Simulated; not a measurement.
System: Cu (space group Pm-3m).

Method: plane-wave DFT, scalar-relativistic PAW made under PBE with cores redone for the functional, no dispersion; the given relaxed cell is scaled uniformly, energy at zero smearing counts from the unscaled cell, pressure at the given Fermi-Dirac smearing is positive in compression. All runs: no spin polarisation.

wave cutoff 420 eV; smearing width 0.1 eV; k mesh 14×14×14.

V(given) differs: revPBE 14.35 Å³/atom, RPBE 14.51 Å³/atom.

What does the calculation give for the pressure against V/V(given), with one curve for each functional? The cases: revPBE; RPBE.

The fitted equilibrium volumes, smallest first, are revPBE 14.34, RPBE 14.50 Å³/atom. The fitted bulk moduli, smallest first, are RPBE 88.6, revPBE 92.3 GPa. For revPBE, the pressure falls from 16.19 GPa at V/V(given) 0.88 to −7.87 GPa at 1.12, and changes sign near 1.00. For RPBE, the pressure falls from 15.58 GPa at V/V(given) 0.88 to −7.54 GPa at 1.12, and changes sign near 1.00.

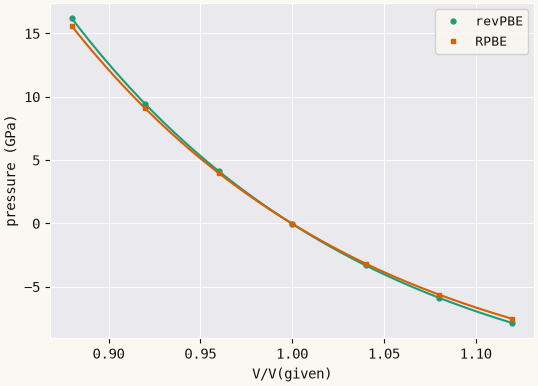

Wall-clock times: revPBE equation of state (7 runs), 0.82 to 1.4 s each on 2 threads (processor not recorded); RPBE equation of state (7 runs), 0.93 to 1.4 s each on 2 threads of Intel Xeon Platinum 8259CL (Skylake/Cascade Lake). This isn't a like-for-like benchmark. Some hosts were shared with other jobs. The program was a development build.
